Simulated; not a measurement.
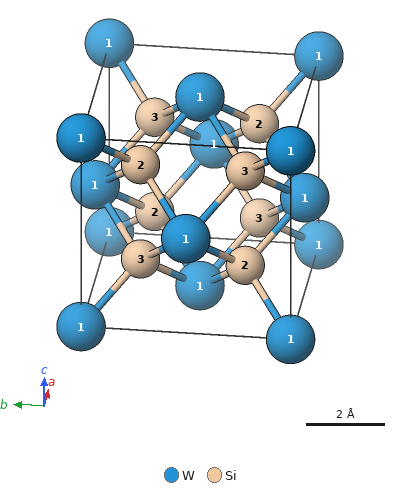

Figure 1. The structure (ball-and-stick view of the cell 4 times as large as that of the calculation, set on its symmetry axes, seen at an oblique angle; atoms are numbered from 1 in the order of the input).

# Single-point calculation, with input and output: WSi2

The run: single-point calculation of WSi2 (Fm-3m, 3 atoms in the cell). Method and program: DFT, PBE, all-electron LAPW, scalar-relativistic, no spin polarisation.

Its volume is 0.80 times that of the source entry. It belongs to a series of runs on one base structure; here: volume scaled by 0.8, LAPW. Figures and captions count atoms from 1; the log counts them from 0 in places.

### Input
```yaml
crystal:
  lattice:
    - [0.0, 2.7378232104, 2.7378232104]
    - [2.7378232104, 0.0, 2.7378232104]
    - [2.7378232104, 2.7378232104, 0.0]
  atoms:
    - { symbol: W, position: [0.0, 0.0, 0.0] }
    - { symbol: Si, position: [0.25, 0.25, 0.25] }
    - { symbol: Si, position: [0.75, 0.75, 0.75] }
kpoints:
  mp_grid: { grid: [9, 9, 9] }
scf:
  occupations: { method: fermi_dirac, width: 0.08 }
hamiltonian:
  xc: pbe
  pseudopotentials: { kind: all_electron, lapw: { basis_error: 0.001 } }
output:
  forces: true
  stress: true
  eigenvalues: true
  populations: true
```

Run on 1 thread of Arm Neoverse V1, 24 GiB of memory available, shared host.

Run as:
```bash
dft run input.yaml --threads 1 --pin off --max-ram 3072MiB --backend cpu --events-out ev --progress --plain --runs-dir out
```

### Output
```
W: projections on atomic orbitals take those of the free atom 1s2 2s2 2p6 3s2 3p6 3d10 4s2 4p6 4d10 4f14 5s2 5p6 5d4 6s2, of charge +0.00 (hamiltonian.pseudopotentials.projection_atoms)
Si: projections on atomic orbitals take those of the free atom 1s2 2s2 2p6 3s2 3p2, of charge +0.00 (hamiltonian.pseudopotentials.projection_atoms)
LAPW: plane waves up to 9.041 Å⁻¹, error target 1.0e-3 eV per atom; small_component_spin mean_spin; Si in spheres of 1.044 Å, 12 of its electrons in bands, Dirac shells []; W in spheres of 1.327 Å, 44 of its electrons in bands, Dirac shells [] (how accurate: hamiltonian.pseudopotentials.lapw.basis_error, Limitations)
Engine: dft, aarch64-unknown-linux-gnu
Pseudopotentials: kind: all_electron
Pseudopotential: W, LAPW, valence charge 44, lapw/all_electron/scalar/gaussian/W, Koelling and Harmon's equation, gaussian nucleus
Pseudopotential: Si, LAPW, valence charge 12, lapw/all_electron/scalar/gaussian/Si, Koelling and Harmon's equation, gaussian nucleus
Functional definition: PBE
  parameter kappa = 0.804
  parameter beta = 0.06672455060314922
  exchange = pbe_x(kappa = kappa, mu = beta*pi^2/3)
  correlation = pbe_c(beta = beta)
Crystal: 3 atoms, lattice volume = 41.044 Å³
Basis set: ecut = 311.42038745650694 eV, 531 PW (Γ), exchange–correlation at level 2
Bands: 41, of which v1, the nominal top of the filled ones, is band 34 counted from 1 (33 counted from 0)
Symmetry: 48 space group operations
Space group: Fm-3m (ITA 225), of the structure as read, at distance tolerance 3.4e-5 Å
k-points: 35 of 729
Non-local potential: W, projectors of the file, none
Non-local potential: Si, projectors of the file, none
Initial density: superposition of atomic densities (chi_scale 0.1, normalization cell, long waves kept (reshape's long-wave potential 0.00 eV rms))
Initial wavefunctions: plane waves of lowest kinetic energy (no species holds an atomic orbital)
Functional: x = pbe(κ = 0.804, μ = 0.2195149727645171), c = pbe(β = 0.06672455060314922)
iter 1 solved again at ethr=1.89e-3 eV; its pass at ethr=1.00e-1 eV (dr2=1.29e0 eV) is discarded
SCF iter   1: F=—  HF=-454984.390936 eV  |F-HF|=—  |Δ(HF+E_count)|=         —  Δρ=4.51e-2  dr2=1.29e0  ethr=1.89e-3  ⟨swp⟩=2.0  Hψ=9054  notcnv=0
preconditioner: auto → Kerker (q_TF=auto, 2.968 Å⁻¹)  [metal: Δε(μ)=0.113 eV  Ē_g=21.172 eV  σ=0.080 eV  W_gap=0.34  n_scr=14 (ndim 8)  ℏωp=30.7 eV  f_vac=0.004  D(μ)=1.45/eV (n_scr^D=14)]
SCF iter   2: F=—  HF=-454984.116245 eV  |F-HF|=—  |Δ(HF+E_count)|=   2.75e-1  Δρ=2.81e-2  dr2=4.91e-1  ethr=1.89e-3  ⟨swp⟩=2.0  Hψ=4178  notcnv=0
SCF iter   3: F=—  HF=-454984.024280 eV  |F-HF|=—  |Δ(HF+E_count)|=   9.20e-2  Δρ=1.53e-2  dr2=1.79e-1  ethr=7.22e-4  ⟨swp⟩=2.0  Hψ=4103  notcnv=0
iter 4 solved again at ethr=1.76e-5 eV; its pass at ethr=2.63e-4 eV (dr2=1.20e-2 eV) is discarded
SCF iter   4: F=—  HF=-454983.981432 eV  |F-HF|=—  |Δ(HF+E_count)|=   4.28e-2  Δρ=4.52e-3  dr2=1.20e-2  ethr=1.76e-5  ⟨swp⟩=2.0  Hψ=7154  notcnv=0
SCF iter   5: F=—  HF=-454983.978697 eV  |F-HF|=—  |Δ(HF+E_count)|=         —  Δρ=2.47e-3  dr2=2.97e-3  ethr=1.76e-5  ⟨swp⟩=2.0  Hψ=4084  notcnv=0
the basis was enlarged: its passes take 334.8 KiB over the memory plan, 1 of 1 planned eigensolver slots
SCF iter   6: F=—  HF=-454983.978556 eV  |F-HF|=—  |Δ(HF+E_count)|=   1.41e-4  Δρ=1.56e-3  dr2=1.30e-3  ethr=4.37e-6  ⟨swp⟩=2.2  Hψ=4090  notcnv=0
SCF iter   7: F=—  HF=-454983.978473 eV  |F-HF|=—  |Δ(HF+E_count)|=   8.31e-5  Δρ=7.09e-4  dr2=2.54e-4  ethr=1.91e-6  ⟨swp⟩=2.9  Hψ=4123  notcnv=0
SCF iter   8: F=—  HF=-454983.978575 eV  |F-HF|=—  |Δ(HF+E_count)|=   1.03e-4  Δρ=1.63e-4  dr2=1.19e-5  ethr=3.73e-7  ⟨swp⟩=3.0  Hψ=4257  notcnv=0
SCF iter   9: F=—  HF=-454983.978594 eV  |F-HF|=—  |Δ(HF+E_count)|=   1.90e-5  Δρ=4.52e-5  dr2=9.55e-7  ethr=1.74e-8  ⟨swp⟩=3.0  Hψ=4328  notcnv=0
SCF iter  10: F=-454983.978596 eV  HF=-454983.978596 eV  |F-HF|=3.34e-8  |Δ(HF+E_count)|=   1.25e-6  Δρ=1.16e-5  dr2=7.83e-8  ethr=1.40e-9  ⟨swp⟩=3.0  Hψ=4299  notcnv=0
SCF 1 converged in 10 iterations: F = -454983.978596 eV  dr2 = 7.83e-8
```

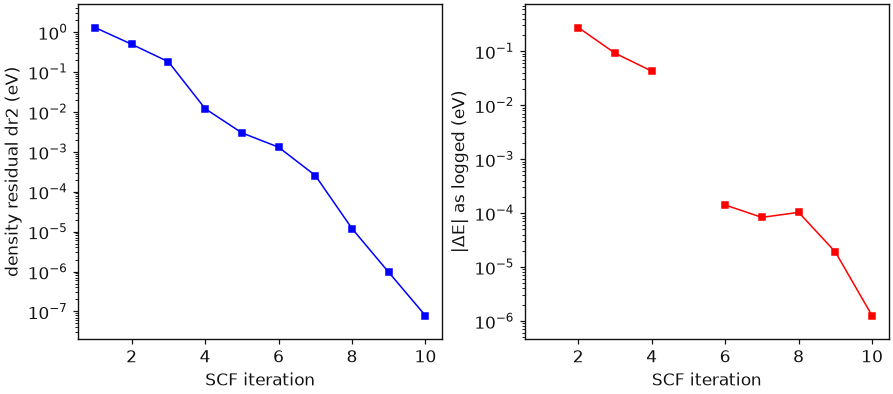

Figure 2. Convergence of the self-consistent field: density residual dr2 and size of the energy change against the SCF iteration. The residual falls at every step.

```
SCF converged after 10 iterations
Free energy (F): -454983.978596 eV
Harris-Foulkes:  -454983.978596 eV  (|F-HF|=3.34e-8)
Internal energy: -454983.942540 eV  (E = F + TS)
E sigma→0 (E₀):  -454983.960568 eV
Entropy (-TS):   -0.036056 eV (-12.019 meV/atom)
Fermi energy:    19.799082 eV
--- Per-component energies (eV) ---
  E_band       = -5913.995879
  E_kinetic    = 507744.530582
  E_xc         = -9979.032559
  E_electrostatic = -952749.440563  (all electrons and nuclei)
  E_smearing   = -0.036056  (= −TS)
  E_closure    = 0.000000  (closes the sum)
  E_atoms      = -454964.502389  (free atoms, spherical and without spin; not in F)
  Σ components = -454983.978596   (vs F -454983.978596, Δ=0.00e0)
  Basis errors (estimates in eV, not in F): energy 3.9e-4 per atom: plane waves 3.5e-4 (2.0e-4 summed), levels above the bands 4.9e-49, relativity 3.9e-8, radial functions 4.0e-5, core shells 7.1e-8; eigenvalues (radial functions only) 1.7e-6; not estimated: angular momenta, meshes, grids; target (lapw.basis_error) 1.0e-3; muffin-tin radii Si 1.044 Å, W 1.327 Å
--- Forces (eV/Å), atoms counted from 1 ---
  atom   1  W      0.00000000     0.00000000     0.00000000
  atom   2  Si     0.00000000     0.00000000     0.00000000
  atom   3  Si     0.00000000     0.00000000     0.00000000
  max |Σ_I F_I| component: 2.89e-18 eV/Å
--- Stress (GPa, compression-positive) ---
       47.123914       0.000000      -0.000000
        0.000000      47.123914       0.000000
       -0.000000       0.000000      47.123914
  P = ⅓ Tr σ = 47.1239 GPa (471.239 kbar)
--- Band table (eV; the first three rows and the last of 35) ---
  k-point 0: bands = ["-396.9792", "-396.9792", "-396.9792", "-212.0386", "-212.0386", "-212.0258", "-212.0258", "-212.0258", "-114.5396", "-114.5384", "-70.5785", "-70.5785", "-70.5785", "-70.5748", "-70.5748", "-70.5748", "-53.0964", "-17.6556", "-17.6556", "-17.6556", "-7.2307", "-7.2307", "-7.2307", "-7.2307", "-7.2222", "-7.2222", "-7.2222", "6.2144", "14.1913", "14.1913", "14.1913", "18.1765", "18.1765", "18.5895", "23.6222", "23.6222", "23.6222", "25.2479", "25.2479", "25.2479", "28.7695"]
  k-point 1: bands = ["-396.9792", "-396.9792", "-396.9792", "-212.0386", "-212.0386", "-212.0258", "-212.0258", "-212.0258", "-114.5395", "-114.5385", "-70.5784", "-70.5784", "-70.5784", "-70.5749", "-70.5749", "-70.5749", "-53.0962", "-17.6649", "-17.6569", "-17.6569", "-7.2308", "-7.2306", "-7.2306", "-7.2304", "-7.2225", "-7.2225", "-7.2222", "6.4293", "13.7045", "14.3078", "14.3078", "17.9882", "17.9882", "19.2895", "23.1724", "23.8751", "24.1671", "24.1671", "24.6979", "24.6979", "28.9570"]
  k-point 2: bands = ["-396.9792", "-396.9792", "-396.9792", "-212.0386", "-212.0386", "-212.0258", "-212.0258", "-212.0258", "-114.5394", "-114.5386", "-70.5781", "-70.5781", "-70.5781", "-70.5752", "-70.5752", "-70.5752", "-53.0956", "-17.6883", "-17.6604", "-17.6604", "-7.2310", "-7.2303", "-7.2303", "-7.2297", "-7.2234", "-7.2234", "-7.2222", "7.0441", "12.7633", "14.5879", "14.5879", "17.7331", "17.7331", "20.5184", "21.1666", "23.3380", "23.3380", "23.3875", "25.5335", "25.5335", "29.3495"]
  k-point 34: bands = ["-396.9792", "-396.9792", "-396.9792", "-212.0386", "-212.0386", "-212.0258", "-212.0258", "-212.0258", "-114.5390", "-114.5389", "-70.5791", "-70.5790", "-70.5770", "-70.5763", "-70.5743", "-70.5743", "-53.0939", "-17.7138", "-17.7036", "-17.6826", "-7.2301", "-7.2299", "-7.2296", "-7.2278", "-7.2251", "-7.2247", "-7.2241", "10.7563", "11.2104", "13.2704", "13.6960", "17.1059", "17.5633", "18.7203", "19.7465", "21.4803", "25.6707", "25.8280", "27.1188", "27.5261", "28.0888"]
--- Löwdin populations: 3 sites ---
  site symbol       q [e]
     0      W     74.3881
     1     Si     13.6856
     2     Si     13.6856
  spilling = 0.002359 (of n_electrons = 102.000000)
```

### File populations.tsv
```
# site	symbol	l	j	q
# orbitals = lowdin
# n_electrons = 102.000000
# spilling = 0.002359
# projection_atom_W: 1s2 2s2 2p6 3s2 3p6 3d10 4s2 4p6 4d10 4f14 5s2 5p6 5d4 6s2
# projection_atom_Si: 1s2 2s2 2p6 3s2 3p2
0	W	0_1S	-	1.999999
0	W	0_2S	-	1.999952
0	W	0_3S	-	1.999396
0	W	0_4S	-	1.993898
0	W	0_5S	-	1.913044
0	W	0_6S	-	0.659764
0	W	1_2P	-	6.000000
0	W	1_3P	-	5.999994
0	W	1_4P	-	5.999645
0	W	1_5P	-	5.950826
0	W	2_3D	-	10.000000
0	W	2_4D	-	9.999868
0	W	2_5D	-	5.873754
0	W	3_4F	-	13.997994
1	Si	0_1S	-	1.999788
1	Si	0_2S	-	1.982907
1	Si	0_3S	-	1.130726
1	Si	1_2P	-	5.995656
1	Si	1_3P	-	2.576545
2	Si	0_1S	-	1.999788
2	Si	0_2S	-	1.982907
2	Si	0_3S	-	1.130726
2	Si	1_2P	-	5.995656
2	Si	1_3P	-	2.576545
```

### Summary

```json
{"quantity": "outcome", "value": "converged"}
{"quantity": "space group (tolerance 0.01 Å)", "value": "Fm-3m (225)"}
{"quantity": "electrons in bands", "value": "68"}
{"quantity": "free energy", "value": "−454983.9786 eV"}
{"quantity": "Fermi energy", "value": "19.799 eV"}
{"quantity": "pressure", "value": "47.12 GPa"}
{"quantity": "largest force (length of the vector)", "value": "under 0.001 eV/Å"}
{"quantity": "wall time", "value": "22 s"}
{"quantity": "peak memory", "value": "0.39 GiB"}
```

Spin–orbit coupling is left out, which matters for W. The cell is under a pressure of 47 GPa at this level, so it is not at its volume of zero pressure.
